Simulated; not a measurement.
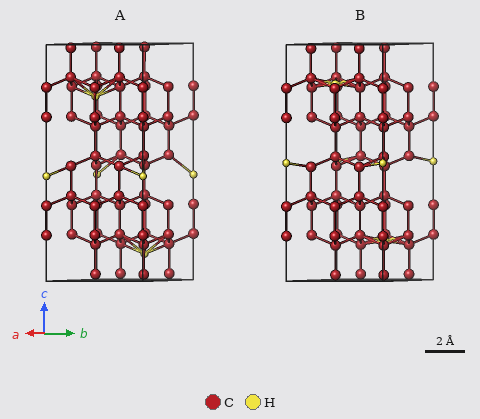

Two geometries of a defect cell of composition HC16, drawn at one scale. One is the start of a relaxation, the other its converged end. A ball-and-stick model of the conventional cell (3 times the calculation's cell) (origin shifted), seen from a free direction. Lengths and directions refer to the drawn axes.

Method: DFT LDA, scalar-relativistic, plane waves, PAW. Settings: plane-wave cutoff 420 eV; k-point mesh 2 × 2 × 2; occupations fermi dirac; smearing width 0.02 eV; collinear spin; atoms relaxed in a fixed cell; force threshold 0.08 eV/Å; at most 25 steps.

Q: Which of the two is the end point?

A: Structure A is the relaxed one. It is an interstitial H in diamond C. The run prepares the start of a later molecular dynamics calculation, from a guessed geometry. After 9 geometry steps the energy has fallen by 0.552 eV per cell of the calculation. Largest force component: 1.3 eV/Å at the start, 0.0074 eV/Å at the end. The atom that moves furthest is the H atom (0.69 Å along −c). By element the largest moves are H 0.69 Å, C 0.06 Å. The cell doesn't change. Among the contacts that change: C–H 1.467 → 1.806 Å, C–H 1.515 → 1.806 Å, C–H 1.446 → 1.547 Å, C–H 1.479 → 1.547 Å. The run took 39 s on 1 thread of Arm Neoverse V1, on a shared host, peak memory 0.35 GiB.

Limits of the set-up: the k-point mesh may be coarse for a cell with partly filled bands; the periodic images lie only 5.0 Å apart, so the values are limited by the cell's size.
